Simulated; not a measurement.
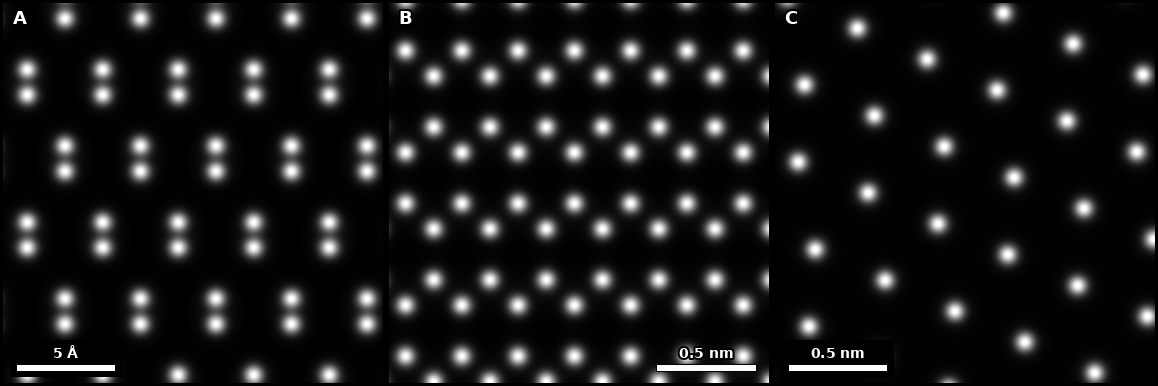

Three views of Ba (P6_3/mmc, No. 194) along different zone axes. Simulation: incoherent imaging, intensity Z^1.7 per atom, probe width 0.76 Å, thin sample. The probe carries 25 % of its weight in a tail 2.5 times as wide. Structure used: coordinates from a relaxation at fixed volume with DFT r2SCAN, scalar-relativistic, plane waves, PAW; the starting structure was generated, so it need not be a known form of this composition.

```
Ba
1.0
     4.52991    0.00000    0.00000
    -2.26496    3.92302    0.00000
     0.00000    0.00000    7.50738
Ba
2
Direct
  0.33333 0.66667 0.75000
  0.66667 0.33333 0.25000
```

**Match the panels to the zone axes [100], [101] and [201].**

A is [101]: projected cell 3.88 × 4.38 Å, 116°, plane group c2mm. B is [201]: projected cell 2.89 × 4.18 Å, 110°, plane group c2mm. C is [100]: projected cell 3.92 × 7.51 Å, 90°, plane group p2mg.

Time and hardware: the r2SCAN fixed-volume relaxation behind this (2 atoms in its input) took 26 s (wall time) on 2 threads (processor not recorded). The program was a development build.
